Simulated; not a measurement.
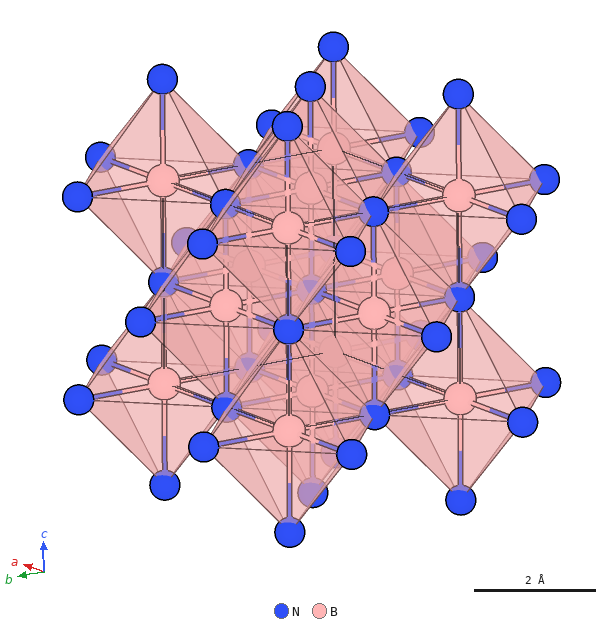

Shown here is a polyhedral view of the crystal, taken from a general direction. Lines trace the edges of the drawn cell (a repeat of the simulation cell). Some neighbours outside the box are added.

BN, a = 3.51 Å, b = 3.51 Å, c = 3.51 Å, α = 89.43°, β = 89.43°, γ = 89.43°.

Calculation details: unnamed code, G0W0 on PBE, plane waves, PAW; plane waves up to 420 eV, k-points about 0.39 Å⁻¹ apart, no spin polarisation.

> What is the band gap, if any?

A semiconductor with a GW gap of 1.64 eV on the k-mesh; by the Kohn–Sham levels that the GW step starts from, with a gap of 1.12 eV, indirect; the smallest direct gap is 5.62 eV.

Provenance: a structure type filled with these elements by a generator (whether the compound takes this form wasn't checked). Earlier steps of the study may have refined or changed the cell and positions. A calculation with the program used it as input.

The run behind this (2 atoms in its input) needed 45 s (wall time) on 2 threads of Arm Neoverse V1. The command was `dft run input.yaml --threads 2 --pin off --max-ram 2211MiB --backend cpu --events-out ev --progress --plain --runs-dir out`. The host was shared, and the program was a development build.
